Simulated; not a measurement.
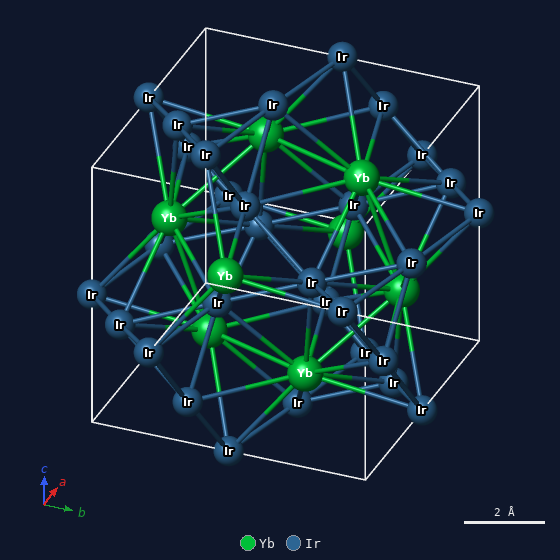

Crystal structure, ball-and-stick style, seen from a general direction. Lines trace the edges of the supercell. The host is YbIr₂, in a cell of 24 sites, and the cell is neutral.

**How does this supercell depart from the perfect host?**

An iridium vacancy. Around the empty site lie six Ir and six Yb at about 2.7 to 3.1 Å.

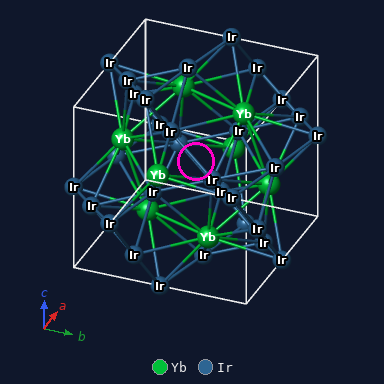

The same cell with a ring at the defect's site.

The atoms were relaxed in the host's cell with DFT r2SCAN, scalar-relativistic, plane waves, PAW.

Time and hardware: the r2SCAN relaxation behind this (23 atoms in its input) needed 2 min (wall time) on 8 threads of Arm Neoverse V2, with a peak memory of 4.3 GiB. The machine was shared with other jobs. The program was a development build.
